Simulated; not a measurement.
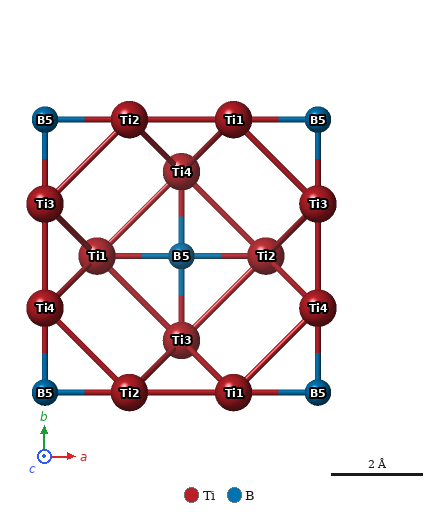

Starting structure of crystalline Ti4B (a generated structure, set up in I4/mmm) (coarse preliminary run). The picture is a ball-and-stick view of the conventional cell (2 times the calculation's cell), seen along the c axis. Lengths and directions refer to the drawn axes.

Level of theory: DFT PBE, scalar-relativistic, plane waves, PAW.

Input file:
```yaml
crystal:
  lattice:
    - [-3.03097988, 3.03097988, 2.15533454]
    - [3.03097988, -3.03097988, 2.15533454]
    - [3.03097988, 3.03097988, -2.15533454]
  atoms:
    - { symbol: Ti, position: [0.0, 0.69087147, 0.69087147] }
    - { symbol: Ti, position: [0.0, 0.30912853, 0.30912853] }
    - { symbol: Ti, position: [0.69087147, 0.0, 0.69087147] }
    - { symbol: Ti, position: [0.30912853, 0.0, 0.30912853] }
    - { symbol: B, position: [0.0, 0.0, 0.0] }
basis:
  ecutwfc: 420
kpoints:
  mp_grid: { grid: [6, 6, 6] }
hamiltonian:
  xc: pbe
scf:
  occupations: { method: gaussian, width: 0.1 }
  lower_state_search: "off"
output:
  forces: true
  stress: true
  eigenvalues: true
relax:
  adjacent_minimum: "off"
  f_tol: 0.04
  max_steps: 70
  cell: { stress_tol: 0.4 }
```

Run as
```bash
dft run input.yaml --threads 1 --pin off --max-ram 2560MiB --backend cpu --events-out ev --progress --plain --runs-dir out
```

Question: Predict the outcome.

Answer: The largest moves relative to the cell, 0.24 Å, are those of Ti1, Ti2, Ti3 and Ti4. Ti2 goes along −a. B stays in place. Cell: a = b 6.062 → 7.729 Å (+27.5 %), c 4.311 → 2.870 Å (−33.4 %). Volume +8.2 %. Some distances before and after: Ti1–Ti1 4.311 → 2.870 Å, Ti1–Ti2 2.314 → 3.424 Å, Ti1–Ti3 2.650 → 3.044 Å, Ti1–B5 1.874 → 2.152 Å. Near contacts open: Ti1–Ti2 (2.31 → 3.42 Å), Ti3–Ti4 (2.31 → 3.42 Å). The space group stays I4/mmm (No. 139). Over 16 accepted moves (18 points after the start) the energy falls by 1053 meV per atom. The largest force component goes from 1.8 to 0.00081 eV/Å. The pressure goes from 34.62 to 0.01 GPa. The SCF was repeated twice at an unchanged geometry on a basis and grid sized afresh for the cell, which shifted the energy by 85.6 meV per atom at most.

History of the run:

```json
{"step": "0", "E − E(0), meV/atom": "0.00", "largest force component, eV/Å": "1.7824", "pressure, GPa": "34.62", "volume, Å³/atom": "15.841", "note": ""}
{"step": "1", "E − E(0), meV/atom": "-360.74", "largest force component, eV/Å": "0.7826", "pressure, GPa": "14.89", "volume, Å³/atom": "18.177", "note": ""}
{"step": "2", "E − E(0), meV/atom": "-509.92", "largest force component, eV/Å": "0.0901", "pressure, GPa": "4.49", "volume, Å³/atom": "19.816", "note": ""}
{"step": "3", "E − E(0), meV/atom": "-573.07", "largest force component, eV/Å": "0.1553", "pressure, GPa": "-0.33", "volume, Å³/atom": "20.505", "note": ""}
{"step": "4", "E − E(0), meV/atom": "-622.05", "largest force component, eV/Å": "0.0870", "pressure, GPa": "-1.78", "volume, Å³/atom": "20.199", "note": ""}
{"step": "5", "E − E(0), meV/atom": "-673.87", "largest force component, eV/Å": "0.0808", "pressure, GPa": "-2.39", "volume, Å³/atom": "19.674", "note": ""}
{"step": "6", "E − E(0), meV/atom": "-733.11", "largest force component, eV/Å": "0.0508", "pressure, GPa": "-1.77", "volume, Å³/atom": "18.899", "note": ""}
{"step": "7", "E − E(0), meV/atom": "-802.32", "largest force component, eV/Å": "0.0901", "pressure, GPa": "-2.06", "volume, Å³/atom": "18.256", "note": ""}
{"step": "8", "E − E(0), meV/atom": "-873.53", "largest force component, eV/Å": "0.0058", "pressure, GPa": "-1.65", "volume, Å³/atom": "17.531", "note": ""}
{"step": "9", "E − E(0), meV/atom": "-922.81", "largest force component, eV/Å": "0.1280", "pressure, GPa": "0.60", "volume, Å³/atom": "16.667", "note": ""}
{"step": "10", "E − E(0), meV/atom": "-924.40", "largest force component, eV/Å": "0.2620", "pressure, GPa": "0.12", "volume, Å³/atom": "16.121", "note": ""}
{"step": "11", "E − E(0), meV/atom": "-932.52", "largest force component, eV/Å": "0.0891", "pressure, GPa": "0.59", "volume, Å³/atom": "16.302", "note": ""}
{"step": "12", "E − E(0), meV/atom": "-932.53", "largest force component, eV/Å": "0.0375", "pressure, GPa": "-0.82", "volume, Å³/atom": "16.496", "note": ""}
{"step": "13", "E − E(0), meV/atom": "-932.84", "largest force component, eV/Å": "0.0027", "pressure, GPa": "0.00", "volume, Å³/atom": "16.392", "note": ""}
{"step": "14", "E − E(0), meV/atom": "-1018.41", "largest force component, eV/Å": "0.0072", "pressure, GPa": "6.56", "volume, Å³/atom": "16.392", "note": "same geometry, new basis"}
{"step": "15", "E − E(0), meV/atom": "-1047.96", "largest force component, eV/Å": "0.0418", "pressure, GPa": "2.43", "volume, Å³/atom": "16.833", "note": ""}
{"step": "16", "E − E(0), meV/atom": "-1052.99", "largest force component, eV/Å": "0.0104", "pressure, GPa": "-0.50", "volume, Å³/atom": "17.237", "note": ""}
{"step": "17", "E − E(0), meV/atom": "-1053.16", "largest force component, eV/Å": "0.0004", "pressure, GPa": "0.02", "volume, Å³/atom": "17.145", "note": ""}
{"step": "18", "E − E(0), meV/atom": "-1053.42", "largest force component, eV/Å": "0.0008", "pressure, GPa": "0.01", "volume, Å³/atom": "17.145", "note": "same geometry, new basis"}
```

Final geometry:

```xyz
5
Lattice="-3.8645 3.8645 1.4351 3.8645 -3.8645 1.4351 3.8645 3.8645 -1.4351" Properties=species:S:1:pos:R:3 pbc="T T T"
Ti    5.5766    0.0000    0.0000
Ti    2.1524    0.0000    0.0000
Ti    0.0000    5.5766    0.0000
Ti    3.8645   -1.7121    1.4351
B     0.0000    0.0000    0.0000
```

The end point in the same view:

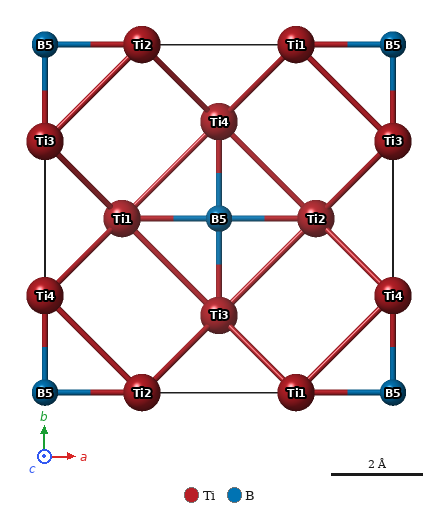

The PBE cell relaxation behind this (5 atoms in its input) needed 2.2 min on one thread of Intel Xeon at 2.7 GHz, with a peak memory of 0.44 GiB. The host was shared with other jobs. The program was a development build.
